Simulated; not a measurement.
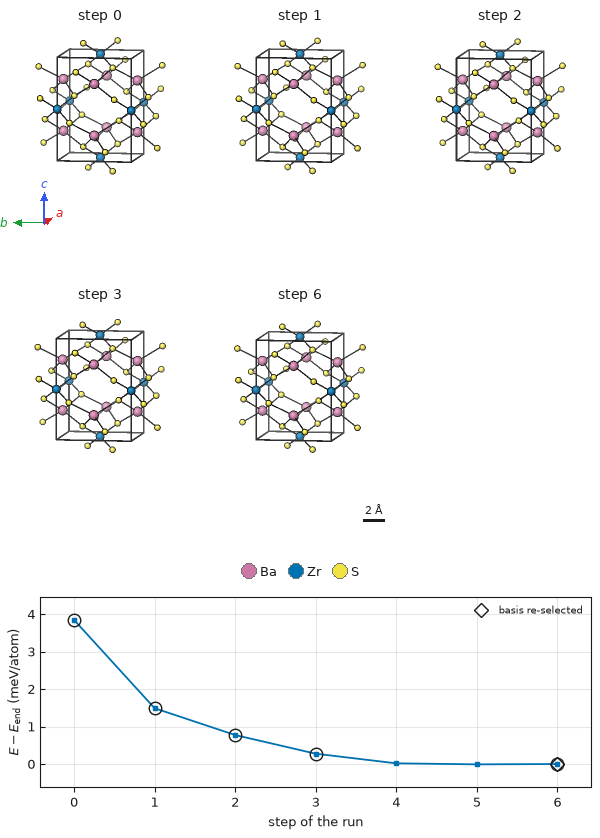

Frames of a relaxation of solid Ba2ZrS4 (built on the Cu2HgI4-121 type type), marked on the history of the run. The picture is a ball-and-stick view of the conventional cell (2 times the calculation's cell), seen from a free direction. Lengths and directions refer to the drawn axes.

Method: DFT, r2SCAN+rVV10, plane waves, PAW.

Input
```yaml
crystal:
  lattice:
    - [-3.6991904544, 3.6991904544, 5.1332606009]
    - [3.6991904544, -3.6991904544, 5.1332606009]
    - [3.6991904544, 3.6991904544, -5.1332606009]
  atoms:
    - { symbol: Ba, position: [0.25, 0.75, 0.5] }
    - { symbol: Ba, position: [0.75, 0.25, 0.5] }
    - { symbol: Zr, position: [0.5, 0.5, 0.0] }
    - { symbol: S, position: [0.5821533239, 0.5821533239, 0.3968431387] }
    - { symbol: S, position: [0.8146898148, 0.4178466761, 0.0] }
    - { symbol: S, position: [0.1853101852, 0.1853101852, 0.6031568613] }
    - { symbol: S, position: [0.4178466761, 0.8146898148, 0.0] }
kpoints:
  mp_grid: { grid: [4, 4, 4] }
hamiltonian:
  xc: r2scan
  dispersion: rvv10
scf:
  occupations: { method: fermi_dirac, width: 0.03 }
relax:
  f_tol: 0.01
  cell: {}
  max_steps: 120
output:
  write_density: true
  write_potential: true
  elf: true
  volumetric_format: npy
```

Launched with:
```bash
dft run input.yaml --threads 2 --pin off --max-ram 29491MiB --backend cpu --events-out ev --progress --plain --runs-dir out
```

**What happens along the run?**

The largest moves relative to the cell, 0.039 Å, are those of S4, S5, S6 and S7. S4 goes along [2 2 3]. Zr and Ba stay in place. Cell: a = b 7.398 → 7.515 Å (+1.6 %), c 10.267 → 9.882 Å (−3.7 %). Volume −0.7 %. Near-neighbour distances that change, for instance: Ba1–S4 3.003 → 3.027 Å, Zr3–S4 2.395 → 2.408 Å. Bond angles that change, for instance: S4–Zr3–S6 120.2° → 124.7°. The space group stays I-42m (No. 121). The energy falls by 3.8 meV per atom in 5 accepted moves (6 points after the start). The largest force component goes from 0.076 to 0.0022 eV/Å. The pressure goes from 0.74 to 0.02 GPa. At 1 point the geometry stayed and the basis and grid were re-selected for the new cell (energy shift of less than 0.05 meV per atom at most each time). From step 0 to 1: S atoms move most (0.03 Å), volume +2.2 %, energy −2.4 meV per atom. From step 1 to 2: volume −1.0 %, energy −0.7 meV per atom. From step 2 to 3: volume −1.1 %, energy −0.5 meV per atom. From step 3 to 6: volume −0.9 %, energy −0.3 meV per atom.

```csv
step,"E − E(0), meV/atom","largest force component, eV/Å","pressure, GPa","volume, Å³/atom",note
0,0.00,0.0762,0.74,40.139,
1,-2.36,0.0287,-0.32,41.038,
2,-3.07,0.0018,-0.08,40.634,
3,-3.57,0.0069,0.06,40.206,
4,-3.83,0.0102,0.06,39.898,
5,-3.86,0.0022,0.02,39.857,
6,-3.85,0.0022,0.02,39.857,"same geometry, new basis"
```

Run time: the r2SCAN+rVV10 relaxation behind this (7 atoms in its input) took 2.3 min on 2 threads of AMD EPYC 7R13 (Zen 3), with a peak memory of 1.6 GiB. The host was shared, and the program was a development build.
